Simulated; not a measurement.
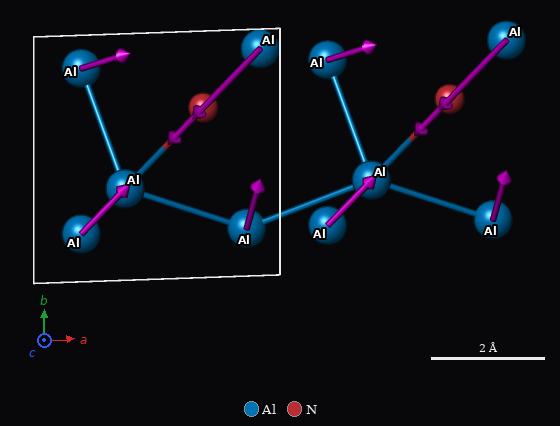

A relaxation of a crystal of Al5N (a generated structure, set up in R3m) (coarse preliminary run). The starting structure is drawn; purple arrows show the displacements (the part carried along by the change of the cell is left out), at their true length.

A ball-and-stick model of the cell of the calculation, repeated 2 × 1 × 1 with one cell outlined, seen along the c axis.

The calculation used an electronic-structure code, DFT PBE, scalar-relativistic, plane waves, PAW.

The input:
```yaml
crystal:
  lattice:
    - [3.05650534, 1.76467418, 2.63192115]
    - [-3.05650534, 1.76467418, 2.63192115]
    - [0.0, -3.52934836, 2.63192115]
  atoms:
    - { symbol: Al, position: [0.19377166, 0.86538864, 0.19377166] }
    - { symbol: Al, position: [0.19377166, 0.19377166, 0.86538864] }
    - { symbol: Al, position: [0.86538864, 0.19377166, 0.19377166] }
    - { symbol: Al, position: [0.919755, 0.919755, 0.919755] }
    - { symbol: Al, position: [0.37144791, 0.37144791, 0.37144791] }
    - { symbol: "N", position: [0.6888417, 0.6888417, 0.6888417] }
basis:
  ecutwfc: 420
kpoints:
  mp_grid: { grid: [6, 6, 6] }
hamiltonian:
  xc: pbe
scf:
  occupations: { method: gaussian, width: 0.1 }
  lower_state_search: "off"
output:
  forces: true
  stress: true
  eigenvalues: true
relax:
  adjacent_minimum: "off"
  f_tol: 0.04
  max_steps: 70
  cell: { stress_tol: 0.4 }
```

Command:
```bash
dft run input.yaml --threads 1 --pin off --max-ram 2560MiB --backend cpu --events-out ev --progress --plain --runs-dir out
```

**Atoms of which element are displaced furthest, and by how much?**

Aluminium: up to 2.18 Å, against 1.15 Å for nitrogen.

**What did the optimiser do to the structure, and how much energy did it gain?**

The atom that moves furthest relative to the cell is Al4 (2.18 Å along [−1 −1 −1]). Largest moves by element: Al 2.18 Å, N 1.15 Å. The drawn cell changes as follows: a = b = c 4.403 → 5.294 Å (+20.2 %), α 87.9° → 61.9°, β 87.9° → 61.9°, γ 87.9° → 61.9°; the volume changes by +28.4 %. Among the contacts that change: Al1–Al4 1.741 → 5.706 Å, Al1–N6 3.194 → 1.944 Å, Al5–N6 2.506 → 3.190 Å, Al1–Al2 2.007 → 2.679 Å. New near contacts form: Al1–N6 (3.19 → 1.94 Å), Al2–N6 (3.19 → 1.94 Å), Al3–N6 (3.19 → 1.94 Å). Near contacts open: Al1–Al4 (1.74 → 5.71 Å), Al2–Al4 (1.74 → 5.71 Å), Al3–Al4 (1.74 → 5.71 Å). Bond angles that change, for instance: Al1–Al5–Al2 117.7° → 63.6°, Al5–Al1–Al5 125.8° → 177.9°, Al1–Al5–Al2 84.9° → 118.1°. The space group stays R3m (No. 160). The energy falls by 3955 meV per atom in 24 accepted moves (28 points after the start). The largest force component goes from 38 to 0.0034 eV/Å. The pressure goes from 87.16 to 0.01 GPa. The line search rejected the trial step at point 19 of the run, counted from 0. The SCF was repeated 3 times at an unchanged geometry on a basis and grid sized afresh for the cell, which shifted the energy by 138 meV per atom at most. The run took 2.6 min on 1 thread of Intel(R) Xeon(R) Processor @ 2.70GHz (shared host), peak memory 0.39 GiB.
